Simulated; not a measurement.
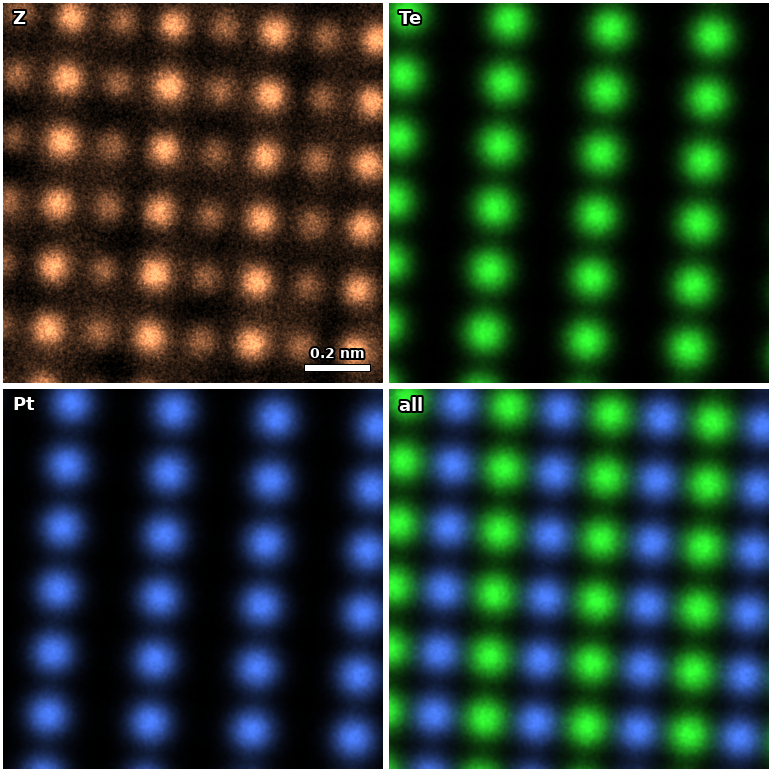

A crystal along [211]. Panel Z: Simulated incoherent Z contrast: every atom adds Z^1.7 spread by a probe of 0.82 Å full width; channelling and multiple scattering are left out. The probe carries 25 % of its weight in a tail 2.5 times as wide. Shot noise and the speckle of an amorphous layer were added. The other panels are simulated element maps (the number of atoms of one element along the beam, blurred by 1.1 Å, with counting noise; each on its own scale, no channelling); the last overlays them.

> Which columns does each element occupy?

The projected cell (1.98 × 3.23 Å, 90°) holds 2 columns: 1 of Pt and 1 of Te. No column is shared by two of the mapped elements. The brightest columns of the Z-contrast image hold Pt.

The crystal is TePt (Fm-3m, No. 225). Model: the geometry relaxed with DFT PBE, scalar-relativistic, plane waves, PAW; the starting structure was generated, so it need not be a known form of this composition.

Timing: the PBE cell relaxation behind this (6 atoms in its input) took 3.3 min of wall time on one thread of Intel Xeon Platinum 8488C (Sapphire Rapids), with a peak memory of 0.73 GiB. The host was shared with other jobs. The program was a development build.
